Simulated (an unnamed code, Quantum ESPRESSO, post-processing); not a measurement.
# honeycomb CdS, layer by layer, part 3 of 7

Wanted: polarisability and band edges of honeycomb CdS, layer by layer.

Quantum ESPRESSO 7.5; plane-wave DFT, PBE, SG15 norm-conserving pseudopotentials; geometry by the unnamed code with PAW datasets.

So far. Step 3 (Self-consistent run, 1 layer: no field): The run needed 10 iterations to bring the estimated error under 1e-09 Ry. Step 6 (Potential by pp.x, 1 layer): The slope in the vacuum is 0.100 eV/Å for an applied 0.10 V/Å, as it should be.

## Step 7: Bands along a path, 1 layer: no field

The density is frozen and the levels are solved along a path.

File n1.f0.bands.in:

```
&control
  prefix = 'n1.f0.bands'
  outdir = './out'
  pseudo_dir = './pseudo'
  calculation = 'bands'
  tefield = .true.
  dipfield = .true.
/
&system
  ibrav = 0
  nat = 2
  ntyp = 2
  ecutwfc = 60
  ecutrho = 240
  occupations = 'smearing'
  smearing = 'fd'
  degauss = 0.004
  edir = 3
  emaxpos = 0.97
  eopreg = 0.04
  eamp = 0.0
  nbnd = 17
/
&electrons
  conv_thr = 1e-07
  mixing_beta = 0.4
  electron_maxstep = 120
  mixing_mode = 'local-TF'
/
ATOMIC_SPECIES
  S   32.0600  S_ONCV_PBE-1.2.upf
  Cd  112.4140  Cd_ONCV_PBE-1.2.upf
CELL_PARAMETERS angstrom
  4.25000000000932 0.00000000000000 0.00000000000000
  -2.12500000000466 3.68060796609193 0.00000000000000
  0.00000000000000 0.00000000000000 17.00000000000000
ATOMIC_POSITIONS crystal
  S   0.666666666667 0.333333333333 0.500000000000
  Cd  0.333333333333 0.666666666667 0.500000000000
K_POINTS crystal_b
4
  0.0000000000 0.0000000000 0.0000000000 12
  0.5000000000 0.0000000000 0.0000000000 12
  0.3333333333 0.3333333333 0.0000000000 12
  0.0000000000 0.0000000000 0.0000000000 1
```

Command:

```sh
$ cp -r out/n1.f0.save out/n1.f0.bands.save
$ cp out/n1.f0.xml out/n1.f0.bands.xml
$ OMP_NUM_THREADS=1 mpirun -n 4 pw.x -nk 4 -in n1.f0.bands.in > n1.f0.bands.out
```

Log:

```text
[banner, memory and clock lines left out]
Program PWSCF v.7.5 starts

          URL

     Presently no symmetry can be used with electric field

     Atomic positions and unit cell read from directory:
     ./out/n1.f0.bands.save/

     G-vector sticks info

     bravais-lattice index     =            0
     lattice parameter (alat)  =       8.0313  a.u.
     unit-cell volume          =    1794.5436 (a.u.)^3
     number of atoms/cell      =            2
     number of atomic types    =            2
     number of electrons       =        26.00
     number of Kohn-Sham states=           17
     kinetic-energy cutoff     =      60.0000  Ry
     charge density cutoff     =     240.0000  Ry
     Exchange-correlation= PBE
                           (   1   4   3   4   0   0   0)

     celldm(1)=   8.031336  celldm(2)=   0.000000  celldm(3)=   0.000000
     celldm(4)=   0.000000  celldm(5)=   0.000000  celldm(6)=   0.000000

     crystal axes: (cart. coord. in units of alat)
               a(1) = (   1.000000   0.000000   0.000000 )
               a(2) = (  -0.500000   0.866025   0.000000 )
               a(3) = (   0.000000   0.000000   4.000000 )

     reciprocal axes: (cart. coord. in units 2 pi/alat)
               b(1) = (  1.000000  0.577350 -0.000000 )
               b(2) = (  0.000000  1.154701  0.000000 )
               b(3) = (  0.000000 -0.000000  0.250000 )

     PseudoPot. # 1 for S  read from file:
     ./pseudo/S_ONCV_PBE-1.2.upf
     Pseudo is Norm-conserving, Zval =  6.0
     Generated using ONCVPSP code by D. R. Hamann
     Using radial grid of  602 points,  4 beta functions with:
                l(1) =   0
                l(2) =   0
                l(3) =   1
                l(4) =   1

     PseudoPot. # 2 for Cd read from file:
     ./pseudo/Cd_ONCV_PBE-1.2.upf
     Pseudo is Norm-conserving, Zval = 20.0
     Generated using ONCVPSP code by D. R. Hamann
     Using radial grid of  602 points,  6 beta functions with:
                l(1) =   0
                l(2) =   0
                l(3) =   1
                l(4) =   1
                l(5) =   2
                l(6) =   2

     atomic species   valence    mass     pseudopotential
     S                 6.00    32.06000     S ( 1.00)
     Cd               20.00   112.41400     Cd( 1.00)

     No symmetry found

   Cartesian axes

     site n.     atom                  positions (alat units)
         1        S      tau(   1) = (   0.5000000   0.2886751   2.0000000  )
         2        Cd     tau(   2) = (  -0.0000000   0.5773503   2.0000000  )

     number of k points=    37  Fermi-Dirac smearing, width (Ry)=  0.0040
                       cart. coord. in units 2pi/alat
        k(    1) = (   0.0000000   0.0000000   0.0000000), wk =   0.0540541
        k(    2) = (   0.0416667   0.0240563   0.0000000), wk =   0.0540541
        k(    3) = (   0.0833333   0.0481125   0.0000000), wk =   0.0540541
        k(    4) = (   0.1250000   0.0721688   0.0000000), wk =   0.0540541
        k(    5) = (   0.1666667   0.0962250   0.0000000), wk =   0.0540541
        k(    6) = (   0.2083333   0.1202813   0.0000000), wk =   0.0540541
        k(    7) = (   0.2500000   0.1443376   0.0000000), wk =   0.0540541
        k(    8) = (   0.2916667   0.1683938   0.0000000), wk =   0.0540541
        k(    9) = (   0.3333333   0.1924501   0.0000000), wk =   0.0540541
        k(   10) = (   0.3750000   0.2165064   0.0000000), wk =   0.0540541
        k(   11) = (   0.4166667   0.2405626   0.0000000), wk =   0.0540541
        k(   12) = (   0.4583333   0.2646189   0.0000000), wk =   0.0540541
        k(   13) = (   0.5000000   0.2886751   0.0000000), wk =   0.0540541
        k(   14) = (   0.4861111   0.3127314   0.0000000), wk =   0.0540541
        k(   15) = (   0.4722222   0.3367877   0.0000000), wk =   0.0540541
        k(   16) = (   0.4583333   0.3608439   0.0000000), wk =   0.0540541
        k(   17) = (   0.4444444   0.3849002   0.0000000), wk =   0.0540541
        k(   18) = (   0.4305556   0.4089564   0.0000000), wk =   0.0540541
        k(   19) = (   0.4166667   0.4330127   0.0000000), wk =   0.0540541
        k(   20) = (   0.4027778   0.4570690   0.0000000), wk =   0.0540541
        k(   21) = (   0.3888889   0.4811252   0.0000000), wk =   0.0540541
        k(   22) = (   0.3750000   0.5051815   0.0000000), wk =   0.0540541
        k(   23) = (   0.3611111   0.5292377   0.0000000), wk =   0.0540541
        k(   24) = (   0.3472222   0.5532940   0.0000000), wk =   0.0540541
        k(   25) = (   0.3333333   0.5773503   0.0000000), wk =   0.0540541
        k(   26) = (   0.3055556   0.5292377   0.0000000), wk =   0.0540541
        k(   27) = (   0.2777778   0.4811252   0.0000000), wk =   0.0540541
        k(   28) = (   0.2500000   0.4330127   0.0000000), wk =   0.0540541
        k(   29) = (   0.2222222   0.3849002   0.0000000), wk =   0.0540541
        k(   30) = (   0.1944444   0.3367877   0.0000000), wk =   0.0540541
        k(   31) = (   0.1666667   0.2886751   0.0000000), wk =   0.0540541
        k(   32) = (   0.1388889   0.2405626   0.0000000), wk =   0.0540541
        k(   33) = (   0.1111111   0.1924501   0.0000000), wk =   0.0540541
        k(   34) = (   0.0833333   0.1443376   0.0000000), wk =   0.0540541
        k(   35) = (   0.0555556   0.0962250   0.0000000), wk =   0.0540541
        k(   36) = (   0.0277778   0.0481125   0.0000000), wk =   0.0540541
        k(   37) = (   0.0000000   0.0000000   0.0000000), wk =   0.0540541

     Dense  grid:   112767 G-vectors     FFT dimensions: (  40,  40, 160)

     The potential is recalculated from file :
     ./out/n1.f0.bands.save/charge-density

     Adding external electric field

     Computed dipole along edir(3) :
        Dipole               -0.0000 Ry au,         -0.0000 Debye
        Dipole field         -0.0000 Ry au,

        Potential amp.        0.0000 Ry
        Total length         30.8403 bohr

     Starting wfcs are random

     Band Structure Calculation
     Davidson diagonalization with overlap

     ethr =  3.85E-10,  avg # of iterations = 53.8

     End of band structure calculation

          k = 0.0000 0.0000 0.0000 ( 14035 PWs)   bands (ev):

  -104.6568 -65.7178 -65.7013 -65.7013 -14.9719 -11.0255 -11.0255 -10.4453
   -10.4453 -10.2172  -4.5019  -3.3330  -3.3330  -1.6914   1.8589   2.0409
     2.9905

          k = 0.0417 0.0241 0.0000 ( 14047 PWs)   bands (ev):

  -104.6568 -65.7178 -65.7013 -65.7013 -14.9662 -11.0226 -11.0208 -10.4474
   -10.4456 -10.2159  -4.4882  -3.4701  -3.3597  -1.5629   1.8633   2.0615
     3.0093

          k = 0.0833 0.0481 0.0000 ( 14015 PWs)   bands (ev):

  -104.6568 -65.7178 -65.7013 -65.7013 -14.9495 -11.0137 -11.0070 -10.4532
   -10.4464 -10.2120  -4.4477  -3.7957  -3.4367  -1.2640   1.8742   2.1221
     3.0631

          k = 0.1250 0.0722 0.0000 ( 14031 PWs)   bands (ev):

  -104.6568 -65.7178 -65.7013 -65.7013 -14.9229 -10.9982 -10.9849 -10.4625
   -10.4477 -10.2058  -4.3820  -4.2003  -3.5555  -0.9079   1.8854   2.2184
     3.1369

          k = 0.1667 0.0962 0.0000 ( 14023 PWs)   bands (ev):

  -104.6568 -65.7178 -65.7014 -65.7013 -14.8881 -10.9749 -10.9556 -10.4744
   -10.4494 -10.1976  -4.6306  -4.2940  -3.7042  -0.5536   1.8866   2.3397
     3.1798

          k = 0.2083 0.1203 0.0000 ( 14069 PWs)   bands (ev):

  -104.6568 -65.7178 -65.7014 -65.7013 -14.8474 -10.9432 -10.9208 -10.4881
   -10.4514 -10.1876  -5.0614  -4.1880  -3.8699  -0.2339   1.8655   2.4676
     3.2150

          k = 0.2500 0.1443 0.0000 ( 14059 PWs)   bands (ev):

  -104.6568 -65.7178 -65.7015 -65.7013 -14.8036 -10.9030 -10.8826 -10.5026
   -10.4535 -10.1762  -5.4767  -4.0694  -4.0402   0.0297   1.8131   2.5909
     3.3359

          k = 0.2917 0.1684 0.0000 ( 14087 PWs)   bands (ev):

  -104.6568 -65.7178 -65.7015 -65.7013 -14.7598 -10.8552 -10.8434 -10.5169
   -10.4556 -10.1636  -5.8637  -4.2041  -3.9449   0.2251   1.7291   2.7282
     3.5512

          k = 0.3333 0.1925 0.0000 ( 14095 PWs)   bands (ev):

  -104.6568 -65.7178 -65.7015 -65.7014 -14.7190 -10.8059 -10.8029 -10.5300
   -10.4576 -10.1501  -6.2098  -4.3518  -3.8229   0.3538   1.6237   2.9077
     3.8290

          k = 0.3750 0.2165 0.0000 ( 14131 PWs)   bands (ev):

  -104.6568 -65.7178 -65.7016 -65.7014 -14.6840 -10.7730 -10.7511 -10.5411
   -10.4593 -10.1364  -6.5015  -4.4754  -3.7125   0.4287   1.5141   3.1379
     4.1363

          k = 0.4167 0.2406 0.0000 ( 14119 PWs)   bands (ev):

  -104.6568 -65.7178 -65.7016 -65.7014 -14.6571 -10.7473 -10.7065 -10.5496
   -10.4605 -10.1237  -6.7247  -4.5684  -3.6239   0.4671   1.4189   3.4075
     4.3661

          k = 0.4583 0.2646 0.0000 ( 14116 PWs)   bands (ev):

  -104.6568 -65.7178 -65.7016 -65.7014 -14.6403 -10.7309 -10.6762 -10.5548
   -10.4614 -10.1144  -6.8658  -4.6261  -3.5662   0.4841   1.3544   3.6822
     4.4715

          k = 0.5000 0.2887 0.0000 ( 14116 PWs)   bands (ev):

  -104.6568 -65.7178 -65.7016 -65.7014 -14.6345 -10.7252 -10.6654 -10.5566
   -10.4616 -10.1109  -6.9141  -4.6457  -3.5462   0.4887   1.3316   3.8359
     4.3884

          k = 0.4861 0.3127 0.0000 ( 14106 PWs)   bands (ev):

  -104.6568 -65.7178 -65.7016 -65.7014 -14.6339 -10.7266 -10.6645 -10.5565
   -10.4620 -10.1080  -6.9118  -4.6660  -3.5442   0.5172   1.3338   3.8370
     4.3950

          k = 0.4722 0.3368 0.0000 ( 14106 PWs)   bands (ev):

  -104.6568 -65.7178 -65.7016 -65.7014 -14.6320 -10.7301 -10.6623 -10.5560
   -10.4632 -10.0997  -6.9049  -4.7247  -3.5386   0.6002   1.3404   3.8405
     4.4147

          k = 0.4583 0.3608 0.0000 ( 14098 PWs)   bands (ev):

  -104.6568 -65.7178 -65.7016 -65.7014 -14.6290 -10.7345 -10.6597 -10.5553
   -10.4650 -10.0865  -6.8936  -4.8164  -3.5294   0.7312   1.3509   3.8469
     4.4474

          k = 0.4444 0.3849 0.0000 ( 14078 PWs)   bands (ev):

  -104.6568 -65.7178 -65.7016 -65.7014 -14.6251 -10.7385 -10.6579 -10.5544
   -10.4674 -10.0691  -6.8780  -4.9334  -3.5172   0.9006   1.3647   3.8573
     4.4928

          k = 0.4306 0.4090 0.0000 ( 14100 PWs)   bands (ev):

  -104.6568 -65.7178 -65.7016 -65.7014 -14.6204 -10.7412 -10.6572 -10.5533
   -10.4703 -10.0487  -6.8589  -5.0669  -3.5025   1.0964   1.3808   3.8738
     4.4863

          k = 0.4167 0.4330 0.0000 ( 14114 PWs)   bands (ev):

  -104.6568 -65.7178 -65.7016 -65.7014 -14.6152 -10.7419 -10.6582 -10.5521
   -10.4734 -10.0266  -6.8369  -5.2077  -3.4861   1.3052   1.3981   3.9000
     4.4121

          k = 0.4028 0.4571 0.0000 ( 14092 PWs)   bands (ev):

  -104.6568 -65.7178 -65.7016 -65.7014 -14.6098 -10.7402 -10.6608 -10.5509
   -10.4766 -10.0042  -6.8134  -5.3471  -3.4690   1.4152   1.5121   3.9414
     4.3262

          k = 0.3889 0.4811 0.0000 ( 14094 PWs)   bands (ev):

  -104.6568 -65.7178 -65.7016 -65.7014 -14.6047 -10.7360 -10.6652 -10.5498
   -10.4796  -9.9829  -6.7901  -5.4765  -3.4522   1.4307   1.7015   4.0050
     4.2386

          k = 0.3750 0.5052 0.0000 ( 14086 PWs)   bands (ev):

  -104.6568 -65.7178 -65.7016 -65.7015 -14.6000 -10.7293 -10.6712 -10.5490
   -10.4822  -9.9642  -6.7695  -5.5875  -3.4369   1.4432   1.8585   4.0975
     4.1596

          k = 0.3611 0.5292 0.0000 ( 14106 PWs)   bands (ev):

  -104.6568 -65.7178 -65.7016 -65.7015 -14.5963 -10.7205 -10.6789 -10.5483
   -10.4842  -9.9496  -6.7542  -5.6726  -3.4244   1.4520   1.9722   4.0974
     4.2218

          k = 0.3472 0.5533 0.0000 ( 14102 PWs)   bands (ev):

  -104.6568 -65.7178 -65.7016 -65.7015 -14.5938 -10.7102 -10.6882 -10.5480
   -10.4855  -9.9401  -6.7459  -5.7254  -3.4160   1.4567   2.0382   4.0580
     4.3724

          k = 0.3333 0.5774 0.0000 ( 14148 PWs)   bands (ev):

  -104.6568 -65.7178 -65.7016 -65.7015 -14.5929 -10.6992 -10.6986 -10.5479
   -10.4859  -9.9368  -6.7439  -5.7430  -3.4129   1.4579   2.0588   4.0446
     4.4945

          k = 0.3056 0.5292 0.0000 ( 14096 PWs)   bands (ev):

  -104.6568 -65.7178 -65.7016 -65.7015 -14.5971 -10.7244 -10.6773 -10.5479
   -10.4844  -9.9504  -6.7405  -5.6794  -3.4274   1.4570   1.9908   4.0959
     4.1509

          k = 0.2778 0.4811 0.0000 ( 14094 PWs)   bands (ev):

  -104.6568 -65.7178 -65.7016 -65.7015 -14.6107 -10.7547 -10.6644 -10.5468
   -10.4805  -9.9882  -6.6970  -5.5153  -3.4747   1.4670   1.8185   3.7498
     4.2252

          k = 0.2500 0.4330 0.0000 ( 14098 PWs)   bands (ev):

  -104.6568 -65.7178 -65.7016 -65.7014 -14.6348 -10.7888 -10.6690 -10.5432
   -10.4753 -10.0395  -6.5790  -5.2861  -3.5567   1.5038   1.5724   3.4050
     4.3277

          k = 0.2222 0.3849 0.0000 ( 14110 PWs)   bands (ev):

  -104.6568 -65.7178 -65.7015 -65.7014 -14.6691 -10.8255 -10.6969 -10.5363
   -10.4697 -10.0896  -6.3758  -5.0160  -3.6696   1.2680   1.5723   3.1374
     3.9241

          k = 0.1944 0.3368 0.0000 ( 14092 PWs)   bands (ev):

  -104.6568 -65.7178 -65.7015 -65.7014 -14.7122 -10.8633 -10.7461 -10.5260
   -10.4643 -10.1291  -6.0911  -4.7229  -3.8046   0.9180   1.6639   2.9435
     3.5621

          k = 0.1667 0.2887 0.0000 ( 14076 PWs)   bands (ev):

  -104.6568 -65.7178 -65.7015 -65.7014 -14.7614 -10.9006 -10.8074 -10.5127
   -10.4593 -10.1570  -5.7353  -4.4232  -3.9507   0.5354   1.7596   2.7914
     3.2940

          k = 0.1389 0.2406 0.0000 ( 14060 PWs)   bands (ev):

  -104.6568 -65.7178 -65.7014 -65.7013 -14.8131 -10.9356 -10.8695 -10.4976
   -10.4550 -10.1765  -5.3215  -4.1328  -4.0960   0.1300   1.8365   2.6276
     3.1657

          k = 0.1111 0.1925 0.0000 ( 14066 PWs)   bands (ev):

  -104.6568 -65.7178 -65.7014 -65.7013 -14.8633 -10.9665 -10.9247 -10.4820
   -10.4515 -10.1910  -4.8650  -4.2300  -3.8679  -0.2924   1.8791   2.4444
     3.1668

          k = 0.0833 0.1443 0.0000 ( 14028 PWs)   bands (ev):

  -104.6568 -65.7178 -65.7013 -65.7013 -14.9076 -10.9918 -10.9688 -10.4675
   -10.4488 -10.2021  -4.3851  -4.3436  -3.6441  -0.7260   1.8883   2.2775
     3.1752

          k = 0.0556 0.0962 0.0000 ( 14024 PWs)   bands (ev):

  -104.6568 -65.7178 -65.7013 -65.7013 -14.9423 -11.0104 -11.0004 -10.4557
   -10.4468 -10.2103  -4.4299  -3.9123  -3.4745  -1.1543   1.8781   2.1489
     3.0866

          k = 0.0278 0.0481 0.0000 ( 14047 PWs)   bands (ev):

  -104.6568 -65.7178 -65.7013 -65.7013 -14.9644 -11.0217 -11.0192 -10.4480
   -10.4457 -10.2155  -4.4837  -3.5113  -3.3688  -1.5242   1.8646   2.0684
     3.0155

          k = 0.0000 0.0000 0.0000 ( 14035 PWs)   bands (ev):

  -104.6568 -65.7178 -65.7013 -65.7013 -14.9719 -11.0255 -11.0255 -10.4453
   -10.4453 -10.2172  -4.5019  -3.3330  -3.3330  -1.6914   1.8589   2.0409
     2.9905

     XML data file, pseudopotentials, collected wavefunctions

```

Numbers from this step:

- dipole along the normal: 0 e·Å
- valence top, on the run's zero: -3.333 eV
- conduction bottom, on the run's zero: -1.691 eV
- gap by band count: 1.642 eV

Band numbers count within the set of bands kept for display. The electronic bands at the labelled points (eV, zero at the highest filled level of the SCF mesh; v1 is the highest filled band, c1 the lowest empty one):

```tsv
point	v4	v3	v2	v1	c1	c2	c3	c4
Γ	-6.88	-1.17	0.00	0.00	1.64	5.19	5.37	6.32
M	-6.78	-3.58	-1.31	-0.21	3.82	4.66	7.17	7.72
K	-6.60	-3.41	-2.41	-0.08	4.79	5.39	7.38	7.83
Γ	-6.88	-1.17	0.00	0.00	1.64	5.19	5.37	6.32
```

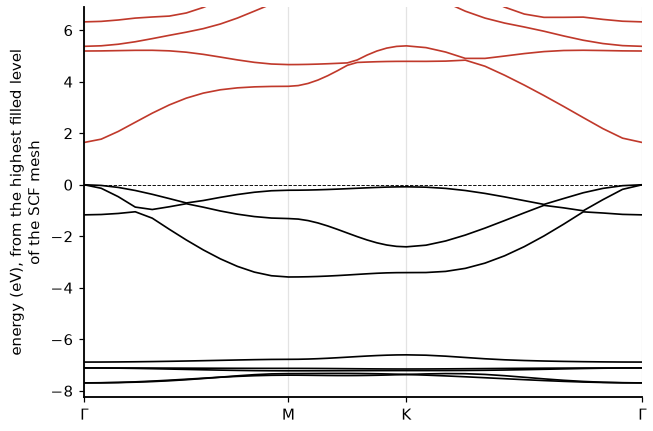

Electronic bands along the path; lines of filled and empty bands in two colours.

Along this path the valence top lies at Γ and the conduction bottom at Γ.

## Step 8: Polarisability from the dipole between 0 and 0.1 V/A, 1 layer

Numbers from this step:

* change of slope in the vacuum: 0.09999 eV/Å
* polarisability a cell: 3.271 Å³
* sheet polarisability 4πα/A: 2.628 Å

Table of change of the potential energy, second field less first by z:

```tsv
z (Å)	change of the potential energy, second field less first (eV)
0	-0.359
1	-0.618
2	-0.518
3	-0.418
4	-0.318
5	-0.218
6	-0.121
7	-0.0381
8	-0.00407
9	0.00405
10	0.0387
11	0.122
12	0.220
13	0.319
14	0.419
15	0.519
16	0.619
```

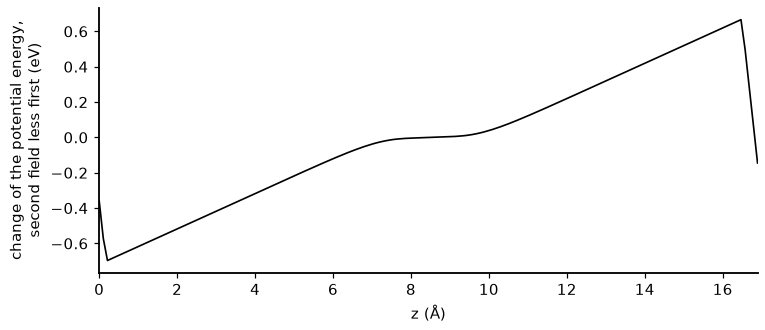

Change of the potential energy, second field less first, plotted against z.

(Part 3 of 7 ends here.)

[Logs are printed without paths, hosts, clocks, repeated set-up lines and the standing remarks that a program may print on its own settings, such as how far it seeks lower states.]

[Hosts, paths, dates, database ids (printed as entryN), source tags and the programs' standing remarks are cut or masked in the printed files.]

[Maps of the electrostatic potential energy from the unnamed code leave out the sawtooth potential of an applied field or a dipole correction, so their vacuum need not be flat; planar profiles and work functions include it.]
